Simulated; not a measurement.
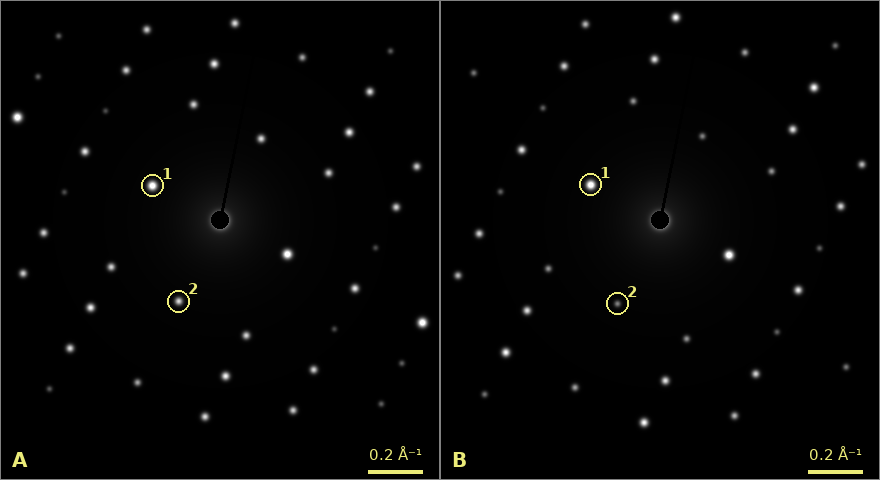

Kinematic electron diffraction patterns (300 kV, B = 0.5 Å², same scale) along [011] of the run's own cell, for the start and the end of one relaxation of Na3Cl2 with DFT PBE, scalar-relativistic, plane waves, PAW. k mesh 6×6×6. The start is a generated model structure, and the relaxation ends in the nearest stationary point of its symmetry, not necessarily the ground state. Spot 1 is 0 -1 1 and spot 2 is 2 0 0 in both.

Start structure:

```
Na Cl
1.0
     3.43296    1.98202    6.24850
    -3.43296    1.98202    6.24850
     0.00000   -3.96404    6.24850
Na Cl
6 4
Direct
  0.05625 0.44375 0.75000
  0.75000 0.05625 0.44375
  0.44375 0.75000 0.05625
  0.94375 0.55625 0.25000
  0.25000 0.94375 0.55625
  0.55625 0.25000 0.94375
  0.85218 0.85218 0.85218
  0.64782 0.64782 0.64782
  0.14782 0.14782 0.14782
  0.35218 0.35218 0.35218
```

Q: Which pattern belongs to the start structure, and which to the relaxed one?

A: B is the start: its cell gives d(1) = 3.433 Å, d(2) = 2.834 Å and an angle of 90.0°. A is the relaxed structure, with d(1) = 3.516 Å (+2.4 %), d(2) = 2.921 Å (+3.1 %) and 90.0°.

Q: Name reflections whose intensity changes strongly on relaxation.

A: 2 0 0 goes from 4.7 to 29 % of the strongest spot; 2 -1 1 goes from 7.6 to 25 % of the strongest spot.

Q: What did the relaxation do to the structure and the energy?

A: The volume changed by +15.6 % to 29.49 Å³ an atom; with the mean shift removed, the atoms moved by up to 0.24 Å relative to the cell; the space group stayed R-3c (No. 167); the free energy fell by 53 meV an atom. Relaxed cell: a = 7.992 Å, b = 7.992 Å, c = 7.992 Å, α = 52.20°, β = 52.20°, γ = 52.20°.

Time and hardware: the PBE cell relaxation behind this (10 atoms in its input) took 3.5 min on one thread of Arm Neoverse V1, with a peak memory of 0.7 GiB. Command: `dft run input.yaml --threads 1 --pin off --max-ram 2560MiB --backend cpu --events-out ev --progress --plain --runs-dir out`. The host was shared, so the time is rough. The program was a development build.
